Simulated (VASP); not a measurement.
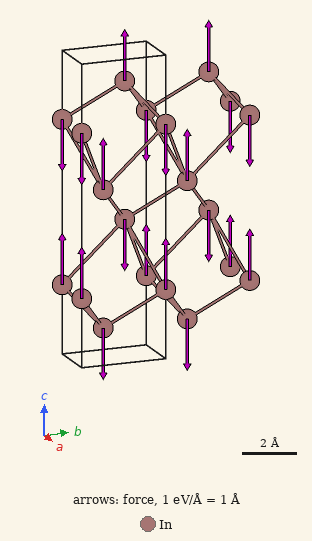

Starting geometry of a crystal of In (a generated structure, set up in R-3m) with the computed forces as purple arrows. The picture is a ball-and-stick view of the conventional cell (3 times the calculation's cell), repeated 1 × 2 × 1 with one cell outlined, seen slightly off an axis. Lengths and directions refer to the drawn axes.

The run lets cell and atoms move.

Level of theory: Kohn-Sham DFT of a periodic cell, PBE, VASP PAW PBE potentials, recommended (VASP).

Input file:
```
ALGO = Fast
EDIFF = 1E-7
EDIFFG = -0.04
ENCUT = 600
GGA = PE
IBRION = 2
ISIF = 3
ISMEAR = 0
LASPH = True
LCHARG = False
LREAL = False
LWAVE = False
NELM = 100
NSW = 90
PREC = Accurate
SIGMA = 0.1
```

Launched with:
```bash
cat potpaw_PBE.64/In_d/POTCAR > POTCAR
mpirun -np 1 vasp_std > vasp.out
```

Q: Is this structure relaxed? If not, where do the atoms go?

A: It isn't relaxed: the largest force vector, on In atoms, is 1.96 eV/Å. The atoms end up moving mostly along the starting forces (cosine between the two patterns 1.00). The energy falls by 0.638 eV per cell of the calculation in 22 geometry steps. Largest force component: 2 eV/Å at the start, 0.021 eV/Å at the end. The pressure goes from 6.95 to −0.02 GPa. The largest moves relative to the cell, 0.28 Å, are those of In atoms. The volume changes by +3.8 %, with a = b 4.096 → 3.942 Å (−3.7 %), c 11.393 → 12.767 Å (+12.1 %). Some distances before and after: In–In 2.741 → 3.112 Å, In–In 3.377 → 3.119 Å. Among the angles between lasting bonds that change: In–In–In 96.7° → 78.6°, In–In–In 164.8° → 179.9°, In–In–In 93.4° → 101.5°. The space group stays R-3m (No. 166).

Run time: the PBE cell relaxation behind this (2 atoms in its input) took 14 min on one MPI rank of Intel Xeon Platinum 8259CL (Skylake/Cascade Lake). The host was shared, so the time is rough.
